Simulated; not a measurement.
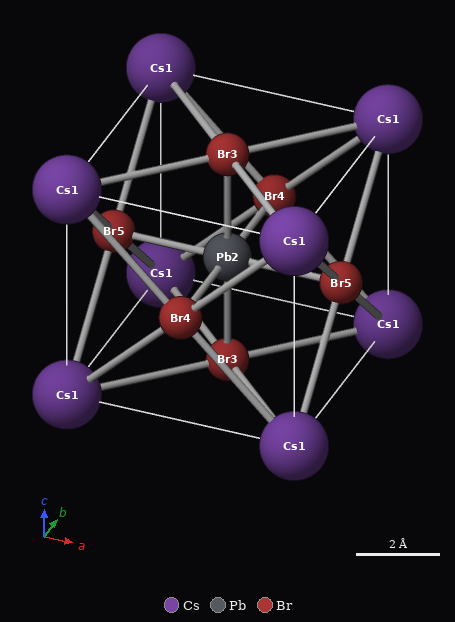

**Figure 1.** The structure (ball-and-stick view of the cell of the calculation, seen at an oblique angle; atoms are numbered from 1 in the order of the input). Near neighbours in the crystal (not all of them lie inside the picture): Cs has 12 Br at 4.20 to 4.22 Å; Pb has 6 Br at 2.97 to 3.00 Å; Br has 4 Cs at 4.20 to 4.22 Å and 2 Pb at 2.97 to 3.00 Å.

**CsPbBr3: band-structure calculation**

The run: band-structure calculation of CsPbBr3 (P4/mmm, 5 atoms in the cell). Method and program: DFT, PBE, plane waves, PAW, no spin polarisation.

The structure was built on a prototype by a generator; it need not be a known phase. The geometry comes from this level: r2SCAN (a point of a series of strains). It belongs to a series of runs on one base structure; here: uniaxial_x strain +1.0%. Figures and captions count atoms from 1; the log counts them from 0 in places.

Input file
```yaml
crystal:
  lattice:
    - [6.0023911113, 0.0, 0.0]
    - [0.0, 5.9429614964, 0.0]
    - [0.0, 0.0, 5.9429614964]
  atoms:
    - { symbol: Cs, position: [0.0, 0.0, 0.0] }
    - { symbol: Pb, position: [0.5, 0.5, 0.5] }
    - { symbol: Br, position: [0.5, 0.5, 0.0] }
    - { symbol: Br, position: [0.5, 0.0, 0.5] }
    - { symbol: Br, position: [0.0, 0.5, 0.5] }
kpoints:
  mp_grid: { grid: [4, 4, 4] }
  band_path:
    path: [[0.0, 0.0, 0.0], [0.0, 0.5, 0.0], [0.5, 0.5, 0.0], [0.5, 0.5, 0.5]]
    npoints: 1
hamiltonian:
  xc: pbe
scf:
  occupations: { method: fermi_dirac, width: 0.02 }
  n_extra_bands: 5
output:
  forces: true
  stress: true
  eigenvalues: true
  write_density: true
  write_potential: true
  elf: true
  volumetric_format: npy
```

Hardware: 4 threads of Intel Xeon @ 2.50GHz (Skylake/Cascade Lake), 32 GiB of memory available, shared host.

Launch command:
```bash
dft run input.yaml --threads 4 --pin off --max-ram 4608MiB --backend cpu --events-out ev --progress --plain --runs-dir out
```

Log
```
scf.n_extra_bands = 5 over 22 filled bands (N_el = 44.0): the run solves 27 bands
Engine: dft, x86_64-unknown-linux-gnu
Pseudopotentials: kind: paw
Pseudopotential: Cs, paw, valence charge 9, recommended cutoff 420 eV (normal), Cs.paw
Pseudopotential: Pb, paw, valence charge 14, recommended cutoff 420 eV (normal), Pb.paw
Pseudopotential: Br, paw, valence charge 7, recommended cutoff 420 eV (normal), Br.paw
Functional definition: PBE
  parameter kappa = 0.804
  parameter beta = 0.06672455060314922
  exchange = pbe_x(kappa = kappa, mu = beta*pi^2/3)
  correlation = pbe_c(beta = beta)
Crystal: 5 atoms, lattice volume = 211.997 Å³
Basis set: ecut = 420 eV, 4117 PW (Γ), exchange–correlation on 90×80×80 points (8 copies of the dense FFT grid, shifted against one another)
Bands: 27, of which v1, the nominal top of the filled ones, is band 22 counted from 1 (21 counted from 0)
Symmetry: 16 space group operations
Space group: P4/mmm (ITA 123), of the structure as read, at distance tolerance 6.0e-5 Å
k-points: 18 of 64
Non-local potential: Cs, projectors of the file, l = 0: 3, l = 1: 2, l = 2: 2, l = 3: 2
Non-local potential: Pb, projectors of the file, l = 0: 2, l = 1: 2, l = 2: 2, l = 3: 2
Non-local potential: Br, projectors of the file, l = 0: 2, l = 1: 2, l = 2: 2
PAW form: soft (Blöchl's): semilocal exchange-correlation on the pseudo side does not see the compensation charge
PAW one-centre angular grid: Cs, 194 points (default); XC on 64 Gauss nodes
PAW one-centre angular grid: Pb, 590 points (default); XC on 64 Gauss nodes
PAW one-centre angular grid: Br, 110 points (default); XC on 64 Gauss nodes
Initial density: superposition of atomic densities (neutral atoms: chi_scale 0, normalization atom), corrected by the library's trained network
Initial wavefunctions: pseudopotential atomic-orbital guess
Functional: x = pbe(κ = 0.804, μ = 0.2195149727645171), c = pbe(β = 0.06672455060314922)
SCF iter   1: F=—  HF=-25933.243515 eV  |F-HF|=—  |Δ(HF+E_count)|=         —  Δρ=5.52e-4  dr2=9.75e-4  ethr=1.77e-3  ⟨swp⟩=8.6  Hψ=2633  notcnv=0
preconditioner: auto → Resta (q_TF=auto, 2.099 Å⁻¹)  ε∞=2.7  [insulator: Δε(μ)=1.677 eV  Ē_g=12.676 eV  σ=0.020 eV  W_gap=1.00  n_scr=28 (ndim 8)  ℏωp=16.5 eV  f_vac=0.062  D(μ)=0.00/eV (n_scr^D=0)  ε∞_Penn≈2.7]
SCF iter   2: F=—  HF=-25933.243020 eV  |F-HF|=—  |Δ(HF+E_count)|=   4.95e-4  Δρ=2.55e-4  dr2=1.68e-4  ethr=2.21e-6  ⟨swp⟩=3.2  Hψ=1361  notcnv=0  defer=16
SCF iter   3: F=—  HF=-25933.243112 eV  |F-HF|=—  |Δ(HF+E_count)|=   9.22e-5  Δρ=8.35e-5  dr2=1.32e-5  ethr=3.81e-7  ⟨swp⟩=2.0  Hψ=844  notcnv=0  defer=16
SCF iter   4: F=—  HF=-25933.243115 eV  |F-HF|=—  |Δ(HF+E_count)|=   3.32e-6  Δρ=3.28e-5  dr2=2.80e-6  ethr=2.99e-8  ⟨swp⟩=2.1  Hψ=785  notcnv=0  defer=16
SCF iter   5: F=—  HF=-25933.243122 eV  |F-HF|=—  |Δ(HF+E_count)|=   7.00e-6  Δρ=5.41e-6  dr2=1.16e-7  ethr=6.37e-9  ⟨swp⟩=2.0  Hψ=797  notcnv=0  defer=16
SCF iter   6: F=-25933.243122 eV  HF=-25933.243122 eV  |F-HF|=7.33e-9  |Δ(HF+E_count)|=   2.69e-7  Δρ=9.49e-7  dr2=2.01e-9  ethr=2.27e-10  ⟨swp⟩=14.4  Hψ=3938  notcnv=0
SCF 1 converged in 6 iterations: F = -25933.243122 eV  dr2 = 2.01e-9
  greatest PAW one-centre occupation: 0.982 electrons in one spin orbital (limit 2), on the Pb atom at site 1 (counted from 0), in its partial waves of l = 2
```

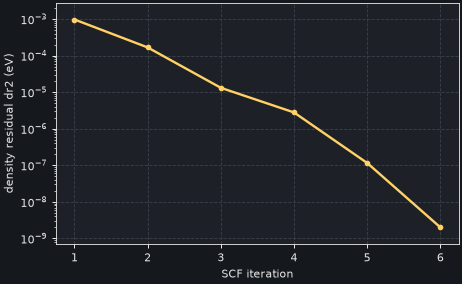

**Figure 2.** Convergence of the self-consistent field: density residual dr2 against the SCF iteration. The residual falls at every step.

```
NSCF: frozen V_eff on 4 k-points
SCF converged after 6 iterations
Free energy (F): -25933.243122 eV
Harris-Foulkes:  -25933.243122 eV  (|F-HF|=7.33e-9)
Internal energy: -25933.243122 eV  (E = F + TS)
E sigma→0 (E₀):  -25933.243122 eV
Fermi energy:    4.023554 eV
--- Per-component energies (eV) ---
  E_band       = -257.187870
  E_kinetic    = 828.314136
  E_local      = -2711.984728  (includes V_loc(G=0)·N_el)
  E_nonlocal   = 590.895080
  E_hartree    = 995.312560
  E_xc         = -1189.167484
  E_vxc        = -569.911653  (∫ρ·V_xc dr)
  E_paw        = -22209.265019  (= ΣΔE_a)
  E_vpaw       = -385.126022  (= ΣTr[D̂ρ^β])
  E_aug_tail   = 0.000045  (compensation charges beyond the density's cutoff)
  E_ewald      = -2237.347712
  E_smearing   = -0.000000  (= −TS)
  E_closure    = -0.000000  (closes the sum)
  Σ components = -25933.243122   (vs F -25933.243122, Δ=0.00e0)
--- Forces (eV/Å), atoms counted from 1 ---
  atom   1  Cs     0.00000000     0.00000000     0.00000000
  atom   2  Pb     0.00000000    -0.00000000     0.00000000
  atom   3  Br     0.00000000    -0.00000000     0.00000000
  atom   4  Br     0.00000000     0.00000000     0.00000000
  atom   5  Br     0.00000000     0.00000000     0.00000000
  max |Σ_I F_I| component: 2.42e-28 eV/Å
--- Stress (GPa, compression-positive) ---
        0.212134      -0.000000      -0.000000
       -0.000000       0.607147       0.000000
       -0.000000       0.000000       0.607147
  P = ⅓ Tr σ = 0.4755 GPa (4.755 kbar)
--- Band table (eV; the first three rows and the last of 18) ---
  k-point 0: bands = ["-18.0975", "-13.5373", "-13.5279", "-13.4115", "-13.4115", "-13.4092", "-11.2441", "-10.6368", "-10.6294", "-4.8862", "-4.8843", "-4.8843", "-3.6729", "-0.7655", "-0.7655", "-0.7005", "1.3202", "1.3342", "1.3342", "1.4269", "1.4278", "1.4278", "6.3982", "7.5577", "7.5790", "8.2958", "8.2958"]
  k-point 1: bands = ["-18.0971", "-13.5311", "-13.5089", "-13.4119", "-13.4115", "-13.4096", "-11.1826", "-10.7412", "-10.6303", "-4.8814", "-4.8811", "-4.8794", "-4.0677", "-0.7200", "-0.6539", "0.1239", "1.2563", "1.2654", "1.2748", "1.3743", "1.3792", "1.4345", "6.9224", "7.5350", "7.9261", "7.9935", "8.4206"]
  k-point 2: bands = ["-18.0967", "-13.5306", "-13.4837", "-13.4123", "-13.4115", "-13.4100", "-11.0521", "-10.9171", "-10.6296", "-4.8781", "-4.8766", "-4.8746", "-4.3515", "-0.6711", "-0.6036", "0.7284", "1.1781", "1.1847", "1.2177", "1.3343", "1.3409", "1.9285", "5.8577", "7.8110", "8.3967", "8.4211", "8.5329"]
  k-point 17: bands = ["-18.0955", "-13.4577", "-13.4557", "-13.4130", "-13.4130", "-13.4108", "-10.9144", "-10.9144", "-10.8719", "-5.4338", "-4.9134", "-4.9134", "-4.9114", "0.6397", "0.6674", "0.6674", "1.1772", "1.1823", "1.7732", "1.7732", "1.7816", "3.1933", "4.8555", "4.9180", "4.9180", "7.8930", "8.5665"]
```

File bands.tsv
```
# k_distance	band_0	band_1	band_2	band_3	band_4	band_5	band_6	band_7	band_8	band_9	band_10	band_11	band_12	band_13	band_14	band_15	band_16	band_17	band_18	band_19	band_20	band_21	band_22	band_23	band_24	band_25	band_26
# fermi_ev = 4.023554
# lock_threshold_ev = 1e-6
# [0, 0, 0] at k_distance = 0.000000
# [0, 0.5, 0] at k_distance = 0.528624
# [0.5, 0.5, 0] at k_distance = 1.052014
# [0.5, 0.5, 0.5] at k_distance = 1.580638
# levels_relative_to = fermi_ev
# free_energy_ev = -25933.243122
# largest_residual_norms_ev = 5.719e-4 5.572e-4 5.932e-4 7.567e-4 1.319e-3 1.119e-3 9.143e-4 1.094e-3 1.323e-3 2.081e-3 1.264e-3 1.302e-3 1.306e-3 6.314e-4 1.168e-3 1.171e-3 2.024e-3 6.901e-4 2.112e-3 1.598e-3 1.646e-3 1.775e-3 9.563e-4 7.213e-4 1.033e-3 9.611e-4 1.160e-3
0.000000	-22.121070	-17.560883	-17.551453	-17.435068	-17.435068	-17.432762	-15.267650	-14.660334	-14.652919	-8.909800	-8.907814	-8.907814	-7.696502	-4.789021	-4.789021	-4.724062	-2.703388	-2.689355	-2.689355	-2.596690	-2.595735	-2.595735	2.374642	3.534131	3.555467	4.272213	4.272213
0.528624	-22.120255	-17.554168	-17.507210	-17.435869	-17.435049	-17.433567	-15.075659	-14.940694	-14.653107	-8.901610	-8.900163	-8.898104	-8.375016	-4.694684	-4.627138	-3.295122	-2.845492	-2.838899	-2.805833	-2.689289	-2.682645	-2.095085	1.834192	3.787480	4.373116	4.397556	4.509372
1.052014	-22.119636	-17.536343	-17.479744	-17.436536	-17.435732	-17.433551	-14.941454	-14.899121	-14.888449	-8.917663	-8.917143	-8.908085	-8.891238	-4.570912	-3.524407	-2.989674	-2.985370	-2.899998	-2.879322	-2.848322	-2.261408	-1.478066	1.348828	1.409266	4.127088	4.518522	4.864904
1.580638	-22.119020	-17.481298	-17.479218	-17.436550	-17.436550	-17.434363	-14.937958	-14.937958	-14.895488	-9.457324	-8.936920	-8.936920	-8.934907	-3.383834	-3.356128	-3.356128	-2.846350	-2.841224	-2.250378	-2.250378	-2.241952	-0.830291	0.831980	0.894423	0.894423	3.869463	4.542983
```

File rho_z.tsv
```
# z_ang	rho[e/angstrom^3]
# format = dft-planar-average/11
# lattice	6.002391111	0.000000000	0.000000000
# lattice	0.000000000	5.942961496	0.000000000
# lattice	0.000000000	0.000000000	5.942961496
# sites	5
# site	55	0.000000000	0.000000000	0.000000000
# site	82	3.001195556	2.971480748	2.971480748
# site	35	3.001195556	2.971480748	0.000000000
# site	35	3.001195556	0.000000000	2.971480748
# site	35	0.000000000	2.971480748	2.971480748
0.000000	2.411464e-1
0.148574	2.405959e-1
0.297148	2.367386e-1
0.445722	2.236805e-1
0.594296	1.965587e-1
0.742870	1.579574e-1
0.891444	1.172917e-1
1.040018	8.364671e-2
1.188592	6.108109e-2
1.337166	4.952496e-2
1.485740	4.781907e-2
1.634314	5.567827e-2
1.782888	7.443812e-2
1.931462	1.071256e-1
2.080037	1.576974e-1
2.228611	2.283293e-1
2.377185	3.137827e-1
2.525759	4.007381e-1
2.674333	4.757023e-1
2.822907	5.282223e-1
2.971481	5.476327e-1
3.120055	5.282223e-1
3.268629	4.757023e-1
3.417203	4.007381e-1
3.565777	3.137827e-1
3.714351	2.283293e-1
3.862925	1.576974e-1
4.011499	1.071256e-1
4.160073	7.443812e-2
4.308647	5.567827e-2
4.457221	4.781907e-2
4.605795	4.952496e-2
4.754369	6.108109e-2
4.902943	8.364671e-2
5.051517	1.172917e-1
5.200091	1.579574e-1
5.348665	1.965587e-1
5.497239	2.236805e-1
5.645813	2.367386e-1
5.794387	2.405959e-1
```

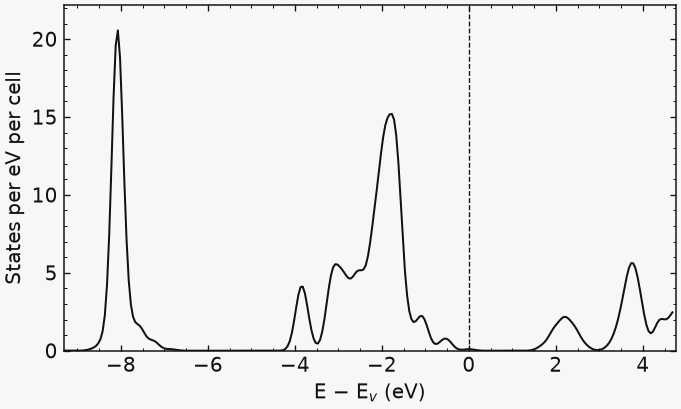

**Figure 3.** Density of states (the curve is built from the levels of the k mesh with Gaussians 0.3 eV wide, which also blur the band edges), with energies from the valence-band top. There is a gap of 1.66 eV on the k-point mesh. Small ripples come from the finite k-point mesh.

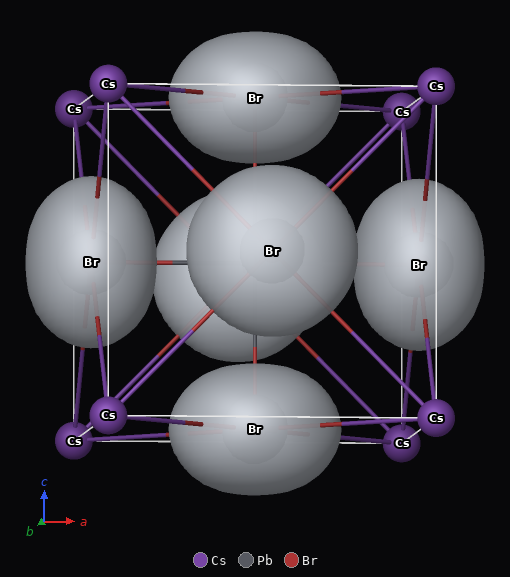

**Figure 4.** Isosurface of the ELF at 0.65 (grey), seen at an oblique angle. Only the valence region is drawn (cores and ρ < 0.01 e/Å³ removed). Sticks mark near contacts. The outline is the cell set on symmetry axes. Along the contacts the grid gives the following. Pb–Br (2.97 Å): the ELF peaks at about 0.85 in the valence shell of Br, 0.8 Å from its nucleus, and drops to about 0.20 between the two atoms. Cs–Br (4.20 Å): the ELF is about 0 at the midpoint, which marks ionic bonding with no shared pair. The fields are those of the smooth PAW valence density.

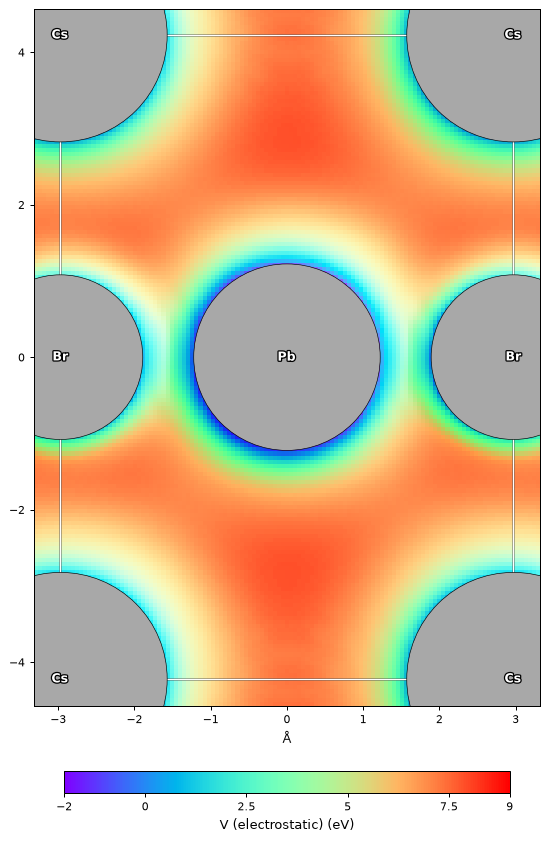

**Figure 5.** Electrostatic potential (local pseudopotential plus Hartree) felt by an electron on the (011) plane of the conventional cell. Grey discs, where drawn, cover atomic cores. Atoms in the plane: Cs, Pb and Br. Outside the cores the potential energy rises away from the atoms and is highest about 2.2 Å from the nearest atoms; outside the discs it spans about 9 eV, and its zero is arbitrary.

Results in brief

| quantity | value |
| --- | --- |
| outcome | converged |
| space group (tolerance 0.01 Å) | P4/mmm (123) |
| electrons treated | 44 |
| free energy | −25933.2431 eV |
| Fermi energy | 4.024 eV |
| gap on the k-point mesh | 1.66 eV |
| pressure | 0.48 GPa |
| largest force (length of the vector) | under 0.001 eV/Å |
| wall time | 3.6 s (CPU time 13 s) |
| peak memory | 0.63 GiB |

Remarks

Spin–orbit coupling is left out, which matters for Pb.
